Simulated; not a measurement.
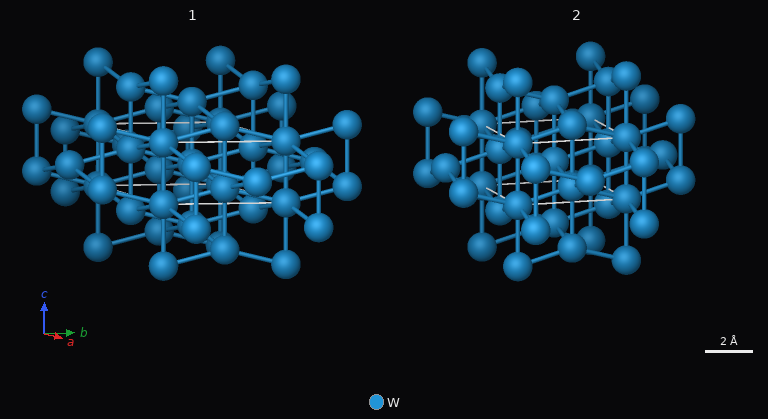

Two geometries of solid W (a generated structure, set up in I4_1/amd), drawn at one scale. One is the start of a relaxation, the other its converged end. The picture is a ball-and-stick view of the conventional cell (2 times the calculation's cell), seen slightly off an axis. Lengths and directions refer to the drawn axes.

All numbers below come from DFT, BLYP, plane waves (420 eV) with PAW, scalar-relativistic. (plane-wave cutoff 420 eV; k-point mesh 13 × 13 × 9; occupations fermi dirac; smearing width 0.1 eV; no spin polarisation; cell and atoms relaxed; force threshold 0.01 eV/Å; at most 60 steps)

Question: Which of the two is the end point?

Answer: Structure 1 is the relaxed one. Phase: beta-Sn type. The atoms keep their places relative to the cell (all moves are under 0.005 Å). The drawn cell changes as follows: a = b 4.958 → 5.328 Å (+7.5 %), c 2.707 → 2.722 Å (+0.6 %), γ 90.0° → 62.1°; the volume changes by +2.6 %. Near-neighbour distances that change, for instance: W–W 3.758 → 3.065 Å, W–W 2.570 → 2.749 Å, W–W 3.205 → 3.357 Å, W–W 2.707 → 2.722 Å. Among the angles between lasting bonds that change: W–W–W 94.0° → 67.8°, W–W–W 94.0° → 120.1°. The space group (tolerance 0.01 Å) goes from I4_1/amd (No. 141) to Fddd (No. 70). The energy falls by 800 meV per atom in 13 accepted moves (16 points after the start). The largest force component goes from 0.00038 to under 0.0001 eV/Å. The pressure goes from 24.63 to −0.01 GPa. The line search rejected the trial step at point 9 of the run, counted from 0. At 2 points the geometry stayed and the basis and grid were re-selected for the new cell (energy shift of 29.3 meV per atom at most each time). Cost: 79 s on 2 threads of Intel(R) Xeon(R) 6975P-C (Granite Rapids), on a shared host, peak memory 0.68 GiB.
